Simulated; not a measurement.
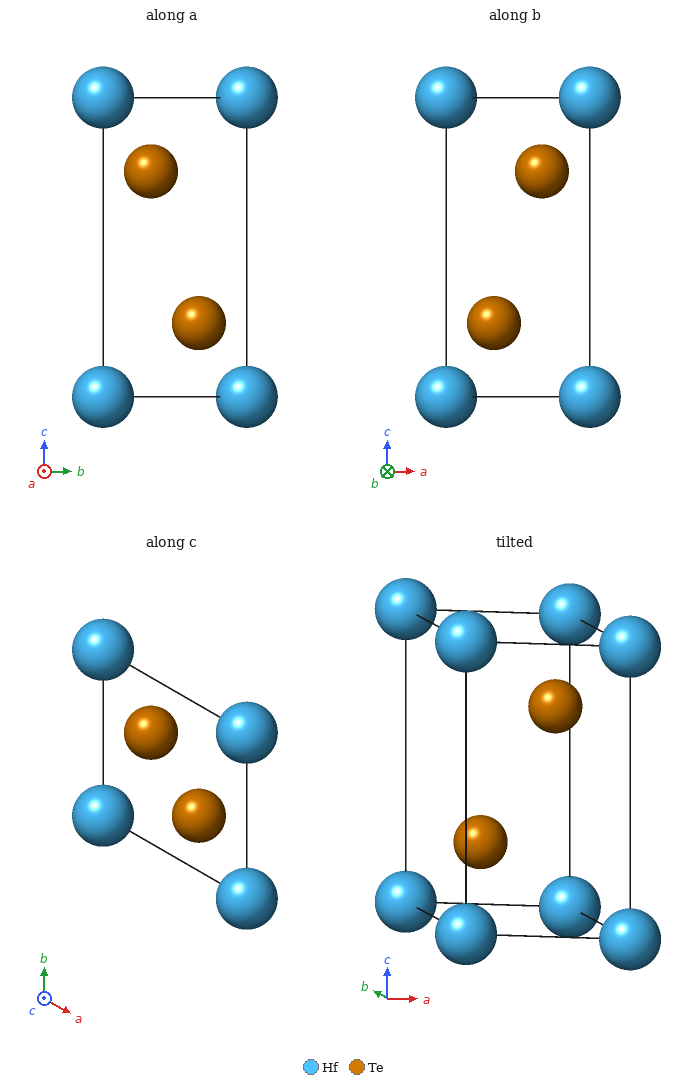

View along the a axis, along the b axis, along the c axis and slightly off an axis, drawn as a spheres-only model. The conventional unit cell is drawn as a box.

Lattice parameters: a = 3.9807 Å, b = 3.9807 Å, c = 7.1781 Å, α = 90.000°, β = 90.000°, γ = 120.000°.

### Give the structure in the form of a CIF with its space group and independent sites, with free fractional coordinates to two decimals.

```cif
data_structure
_symmetry_space_group_name_H-M 'P -3 m 1'
_symmetry_Int_Tables_number 164
_cell_length_a 3.9807
_cell_length_b 3.9807
_cell_length_c 7.1781
_cell_angle_alpha 90.000
_cell_angle_beta 90.000
_cell_angle_gamma 120.000
_cell_volume 98.50
loop_
_atom_site_label
_atom_site_type_symbol
_atom_site_symmetry_multiplicity
_atom_site_Wyckoff_symbol
_atom_site_fract_x
_atom_site_fract_y
_atom_site_fract_z
_atom_site_occupancy
Hf1 Hf 1 a 0.00 0.00 0.00 1
Te1 Te 2 d 0.3333 0.6667 0.25 1
```

The starting point was a structure type filled with these elements by a generator (whether the compound takes this form wasn't checked). The picture shows the end point of a geometry optimisation with the program, DFT, PBE, PAW with the program's default frozen-core files, scalar-relativistic.

The run behind this (3 atoms in its input) took 61 s (wall time) on one thread (processor not recorded). The program was a development build.
